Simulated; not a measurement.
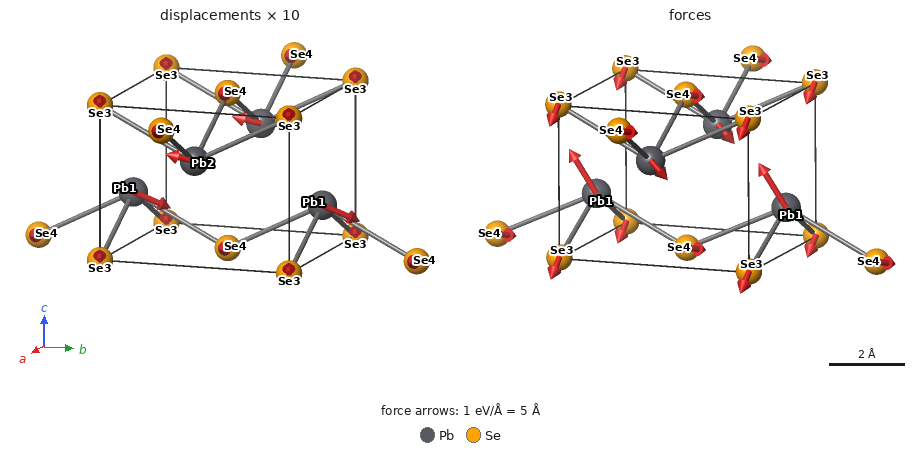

Left: crystalline PbSe (built on the PbO type), with red arrows for the displacements applied to it (without the part that the change of the cell carries along). Right: the displaced structure with the computed forces. Besides, the cell is strained by +0.7 % along [2 −3 2], −0.4 % along [2 2 1], −1.6 % roughly along [1 0 −2] (volume −1.3 %). The picture is a ball-and-stick view of the cell of the calculation, seen slightly off an axis.

Computed with DFT PBE, scalar-relativistic, plane waves, PAW. (plane-wave cutoff 420 eV; k-point mesh 6 × 6 × 8; occupations gaussian; smearing width 0.05 eV; no spin polarisation)

Question: Where do the forces point?

Answer: Atoms are displaced by up to 0.12 Å (root mean square over those that move 0.08 Å) relative to the cell: Pb1 0.12 Å along [−2 3 −2], Se4 0.06 Å roughly along +a. No relaxation follows. It costs 7.5 meV per atom. Pressure: 0.0 GPa before, 1.0 GPa after. The principal stresses (compression positive) are 1.4 GPa roughly along [2 1 −2], 1.0 GPa along [3 −1 3], 0.6 GPa roughly along [0 3 2]. The largest force is 0.28 eV/Å, on Pb1, along [0 −1 2]. The forces mostly point back along the displacements (cosine −0.81). The gap on the k-mesh goes from 0.43 to 0.40 eV. Some distances before and after: Pb–Se 2.993 → 2.898 to 3.039 Å. The space group (tolerance 0.01 Å) goes from P4/nmm (No. 129) to P1 (No. 1).

Limits of the set-up: without a dispersion correction the spacing of layers or molecules that only dispersion holds together is unreliable.

Wall time of the runs with 4 atoms in the input: PBE single point, 32 s; PBE elastic-constant run, 5.9 min. They ran on 2 threads of Arm Neoverse V2. Launch command: `dft run input.yaml --threads 2 --pin off --max-ram 2662MiB --backend cpu --events-out ev --progress --plain --runs-dir out`. The times give a sense of scale, and aren't a controlled comparison. The hosts were shared, and the program was a development build.
